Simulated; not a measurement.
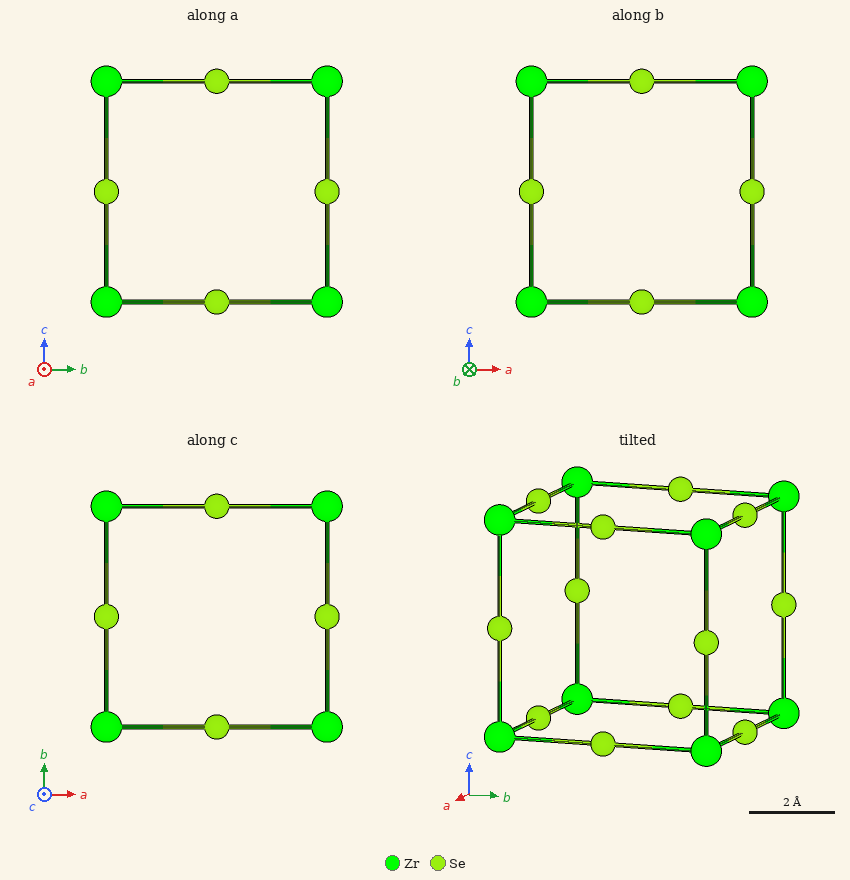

Shown here is a ball-and-stick view of the crystal, taken along the a axis, along the b axis, along the c axis and slightly off an axis. The edges of the conventional unit cell are marked.

Lattice parameters: a = 5.2347 Å, b = 5.2347 Å, c = 5.2347 Å, α = 90.000°, β = 90.000°, γ = 90.000°.

Record the structure as a CIF in P1 with every atom of the cell.

Answer.
```cif
data_structure
_symmetry_space_group_name_H-M 'P 1'
_symmetry_Int_Tables_number 1
_cell_length_a 5.2347
_cell_length_b 5.2347
_cell_length_c 5.2347
_cell_angle_alpha 90.000
_cell_angle_beta 90.000
_cell_angle_gamma 90.000
_cell_volume 143.44
loop_
_atom_site_label
_atom_site_type_symbol
_atom_site_fract_x
_atom_site_fract_y
_atom_site_fract_z
_atom_site_occupancy
Zr1 Zr 0.0000 0.0000 0.0000 1
Se1 Se 0.5000 0.0000 0.0000 1
Se2 Se 0.0000 0.5000 0.0000 1
Se3 Se 0.0000 0.0000 0.5000 1
```

Starting structure: a structure type filled with these elements by a generator (whether the compound takes this form wasn't checked). The geometry was optimised with DFT PBE, scalar-relativistic, plane waves, PAW.

Time and hardware: the PBE cell relaxation behind this (4 atoms in its input) took 33 s of wall time on one thread of Intel Xeon 6975P-C (Granite Rapids), with a peak memory of 0.59 GiB. The host was shared with other jobs. The program was a development build.
